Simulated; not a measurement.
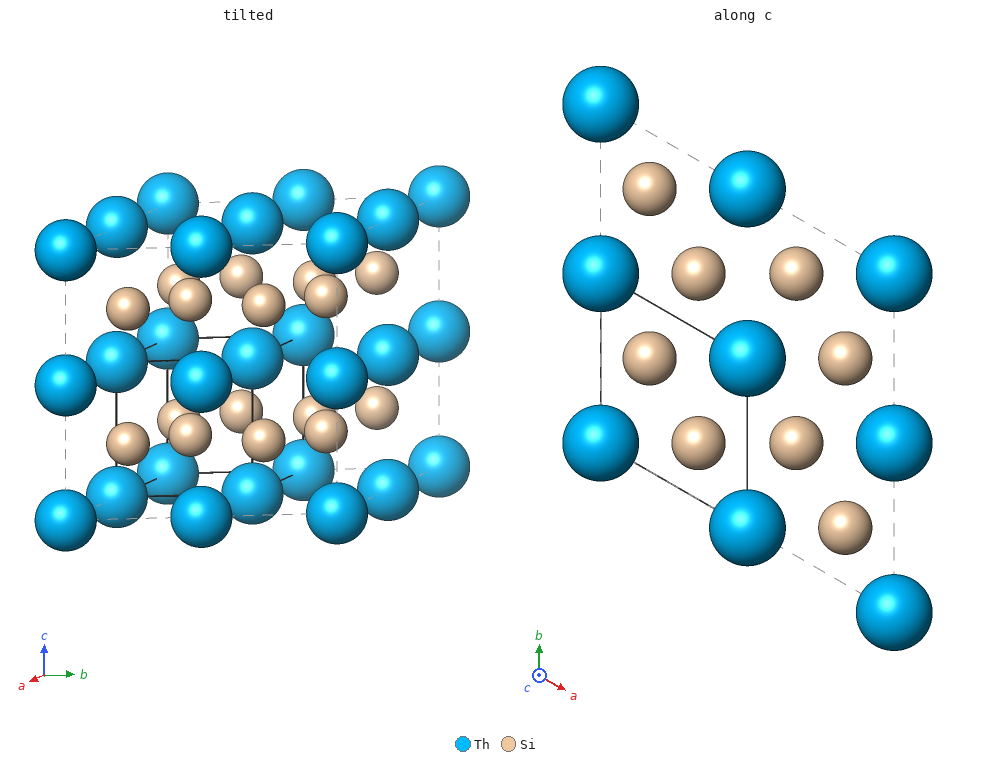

Figure: spheres-only view slightly off an axis and along the c axis. A 2×2×2 array of cells is drawn; the conventional unit cell has the solid edges. Cell: a = 4.268 Å, b = 4.268 Å, c = 4.281 Å, α = 90.00°, β = 90.00°, γ = 120.00°.

- The formula is ThSi₂.
- The symmetry is that of P6/mmm (No. 191), on a primitive hexagonal lattice.
- Type of structure: AlB₂ type.
- Content of the cell: 1 Th, 2 Si (Z = 1).
- Th is coordinated by twelve Si at about 3.3 Å. Si bonds to six Th and three Si (about 3.3 Å to Th, 2.5 Å to Si).

Provenance: a structure type known for this compound. It was relaxed at fixed volume with DFT PBE, scalar-relativistic, plane waves, PAW.

At this level of theory the cell isn't at rest (stretched, at -8 GPa), so its distances can differ from those at equilibrium, the more so the softer the solid.

A run of the PBE fixed-volume relaxation behind this (3 atoms in its input) took 7.3 s of wall time on 2 threads (processor not recorded). The program was a development build.
